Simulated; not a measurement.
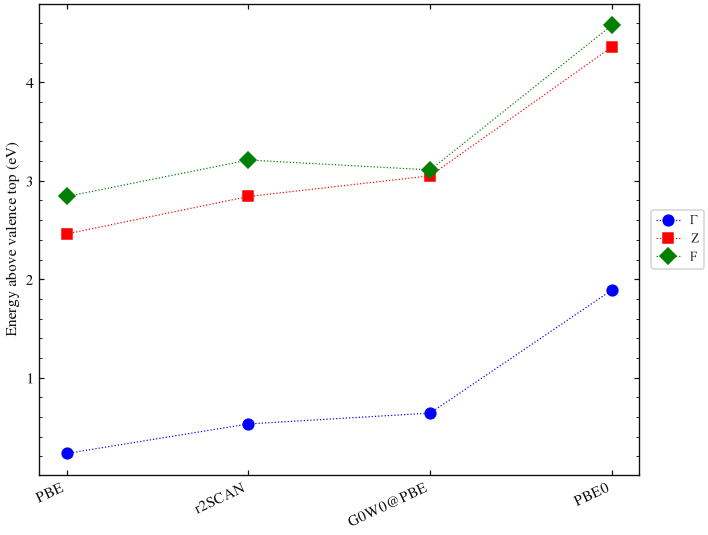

Lowest conduction level at each named k point, counted from the valence-band top at Γ, by several methods on one cell of InGaN2 (ordered alloy on zincblende lattice), space group R3m, 4 atoms in the primitive cell, relaxed with r2SCAN; a = 3.354 Å, c = 16.571 Å (hexagonal axes). All runs are without spin-orbit coupling and carry no moments. In reduced coordinates of the cell that was run, Z is (0.5, 0.5, 0.5) and F is (0.5, 0.5, 0). The cell is at 5 GPa in PBE.

| method | program | Γ (eV) | Z (eV) | F (eV) |
| --- | --- | --- | --- | --- |
| PBE | unnamed code | 0.23 | 2.46 | 2.84 |
| r2SCAN | unnamed code | 0.53 | 2.84 | 3.21 |
| G0W0@PBE | unnamed code | 0.64 | 3.05 | 3.11 |
| PBE0 | unnamed code | 1.89 | 4.36 | 4.58 |

### What does G0W0@r2SCAN give? It was run as: r2SCAN, built-in PAW set, 6×6×6 k mesh, 500 eV cutoff, fixed occupations, G0W0 with empty bands 295, screening cutoff 180 eV and frequency treatment contour deformation.

It starts from r2SCAN, whose row gives 0.53 eV at Γ. G0W0@r2SCAN gives 0.97 eV at Γ, 3.41 eV at Z and 3.50 eV at F, which is +0.44 eV from r2SCAN at Γ.

### Does G0W0@r2SCAN shift these levels rigidly from r2SCAN?

The shifts are +0.44 eV at Γ, +0.57 eV at Z and +0.29 eV at F, and at points that aren't plotted +0.46 eV (L): over the named points that both runs hold, a spread of 0.28 eV on a mean of 0.44 eV, so one shift doesn't describe them.

### How do the methods rank at Γ?

From low to high: PBE 0.23, r2SCAN 0.53, G0W0@PBE 0.64, G0W0@r2SCAN 0.97, PBE0 1.89 eV. Too close to rank are r2SCAN against G0W0@PBE (different meshes and cutoffs).

Settings. PBE: built-in PAW set, 8×8×8 k mesh, 420 eV cutoff, Fermi-Dirac smearing of 0.02 eV. r2SCAN: built-in PAW set, 8×8×8 k mesh, 500 eV cutoff, fixed occupations. G0W0@PBE: PBE, built-in PAW set, 6×6×6 k mesh, 420 eV cutoff, fixed occupations, G0W0 with empty bands 122, screening cutoff 100 eV and frequency treatment contour deformation. PBE0: built-in PAW set, 6×6×6 k mesh, 420 eV cutoff, fixed occupations.

These are five of the 10 methods that were run on this cell. The cell was built by a generator and needn't be a form met in nature. r2SCAN, G0W0@r2SCAN and PBE0: the PAW data sets were made with another functional. LDA, GGA and most meta-GGA functionals understate gaps. G0W0@PBE and G0W0@r2SCAN: the filled d shell of Ga and In makes GW gaps converge slowly, so they lie under their value at the basis limit. G0W0@PBE and G0W0@r2SCAN: the GW screening of so narrow a gap isn't settled on this k mesh. G0W0@PBE and G0W0@r2SCAN: the k mesh is thin for GW. PBE0: the k mesh is thin for exact exchange. In reduced coordinates of the cell that was run, L is (0.5, 0, 0). The GW runs differ in bands or cutoffs. The GW values are at finite bands, cutoffs and mesh, short of the basis limit.

Timing: 5 timed runs behind this (inputs of 4 atoms) needed 4.6 s to 2.5 min of wall time each (median 25 s), on 2 threads of AMD EPYC 7R13 (Zen 3) or AMD EPYC 7R43 (Zen 3), plus one NVIDIA H100 GPU for 2 of the runs. Of these: PBE band structure, 4.6 s on 2 threads; r2SCAN single point, 9.5 s on 2 threads; PBE0 single point, 2.5 min on 2 threads. Launch command of the longest: `dft run input.yaml --threads 2 --pin off --max-ram 2211MiB --backend cpu --events-out ev --progress --plain --runs-dir out`. The times give a sense of scale, and aren't a controlled comparison. The hosts were shared, so the times are rough. The program was a development build.
